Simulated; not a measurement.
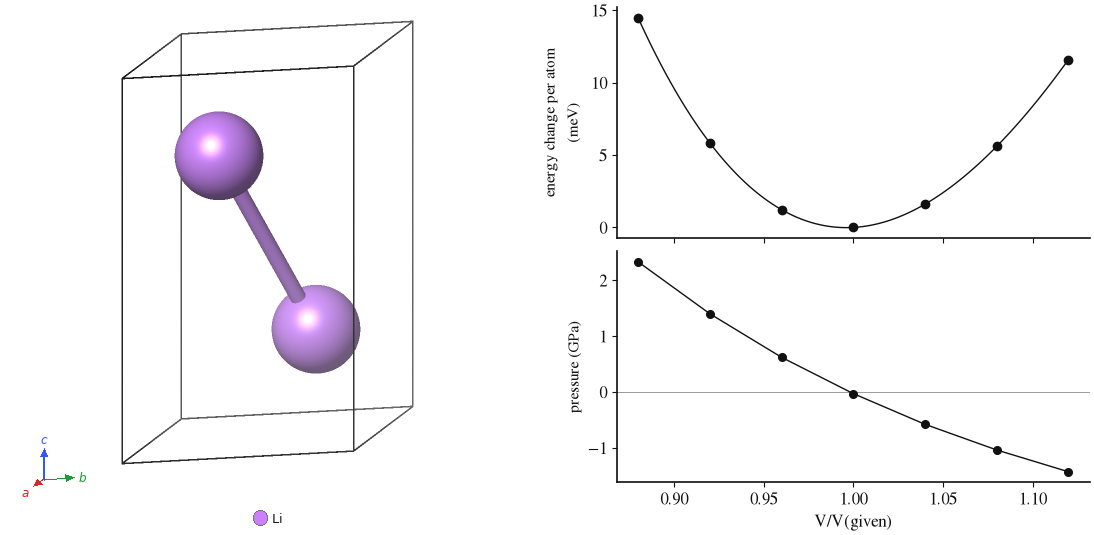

Plotted: energy change per atom and pressure against V/V(given) for Li, space group P6_3/mmc (No. 194). The conventional cell is drawn beside the plot.

Starting cell:
```
Li
1.0
     2.99701    0.00000    0.00000
    -1.49851    2.59549    0.00000
     0.00000    0.00000    4.88896
Li
2
Direct
  0.33333 0.66667 0.25000
  0.66667 0.33333 0.75000
```

Calculation: plane-wave DFT, scalar-relativistic PAW made under PBE with cores redone for the functional, no dispersion; the given relaxed cell is scaled uniformly, energy at zero smearing counts from the unscaled cell, pressure at the given Fermi-Dirac smearing is positive in compression. Level: LDA, no spin polarisation.

```json
{"setting": "wave cutoff", "value": "420 eV"}
{"setting": "smearing width", "value": "0.1 eV"}
{"setting": "k mesh", "value": "14×14×7"}
```

V(given) is 19.01 Å³/atom.

### How stiff is the solid, and where is its volume at rest?

A third-order Birch–Murnaghan fit gives V0 = 18.94 Å³/atom, B0 = 15.1 GPa and B′ = 3.4.

### What does the pressure do across the range?

It falls from 2.33 GPa at V/V(given) 0.88 to −1.43 GPa at 1.12, and changes sign near 1.00.

Cost: 7 timed runs behind this (inputs of 2 atoms) needed 0.43 to 0.64 s of wall time each (median 0.48 s), on 2 threads of Intel Xeon 6975P-C (Granite Rapids). The hosts were shared, so the times are rough. The program was a development build.
